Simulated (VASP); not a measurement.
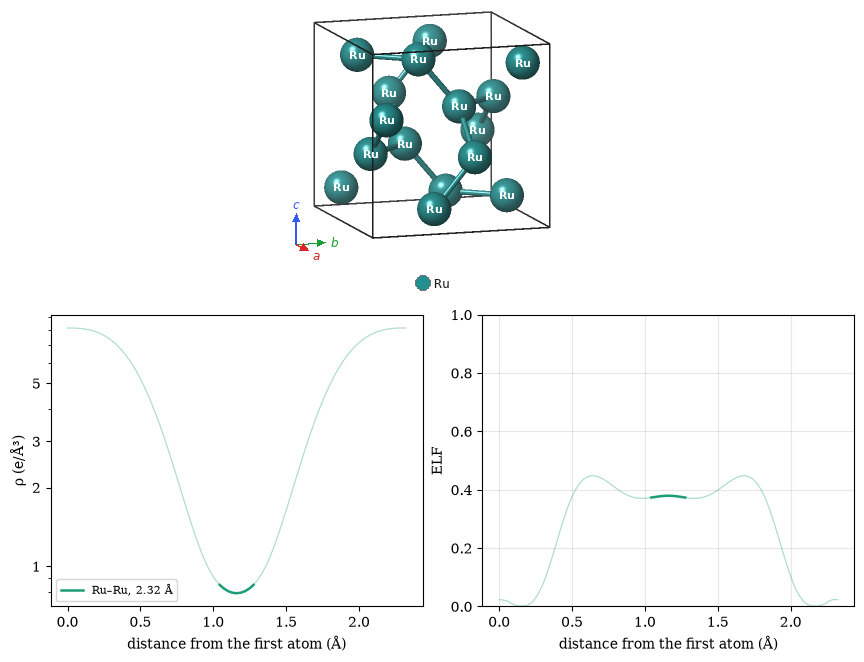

Ru. Valence charge density (pseudo) and ELF along straight lines between neighbouring atoms. Thin, pale parts lie inside the atomic spheres. The structure is drawn too.

Space group Ia-3; a generated structure, not necessarily the stable one.

Computed with Kohn-Sham DFT of a periodic cell, PBE, VASP PAW PBE potentials, recommended (VASP 6.6.1).

Core electrons are frozen (PAW), and the valence fields are smoothed inside the atomic spheres.

```
Ru
1.0
     6.54243    0.00000    0.00000
     0.00000    6.54243    0.00000
     0.00000    0.00000    6.54243
Ru
16
Direct
  0.11516 0.11516 0.11516
  0.61516 0.61516 0.61516
  0.88484 0.38484 0.11516
  0.38484 0.88484 0.61516
  0.11516 0.88484 0.38484
  0.61516 0.38484 0.88484
  0.38484 0.11516 0.88484
  0.88484 0.61516 0.38484
  0.38484 0.38484 0.38484
  0.88484 0.88484 0.88484
  0.61516 0.11516 0.38484
  0.11516 0.61516 0.88484
  0.38484 0.61516 0.11516
  0.88484 0.11516 0.61516
  0.11516 0.38484 0.61516
  0.61516 0.88484 0.11516
```

Q: What can be read from the curves?

A: Ru–Ru (2.32 Å): ρ is about 0.79 e/Å³ halfway; the ELF is about 0.40 at the midpoint.

Timing: the PBE single point behind this (8 atoms in its input) took 49 s of wall time on one MPI rank of Intel Xeon Platinum 8559C (Emerald Rapids). Command: `mpirun -np 1 vasp_std > vasp.out`. The host was shared with other jobs.
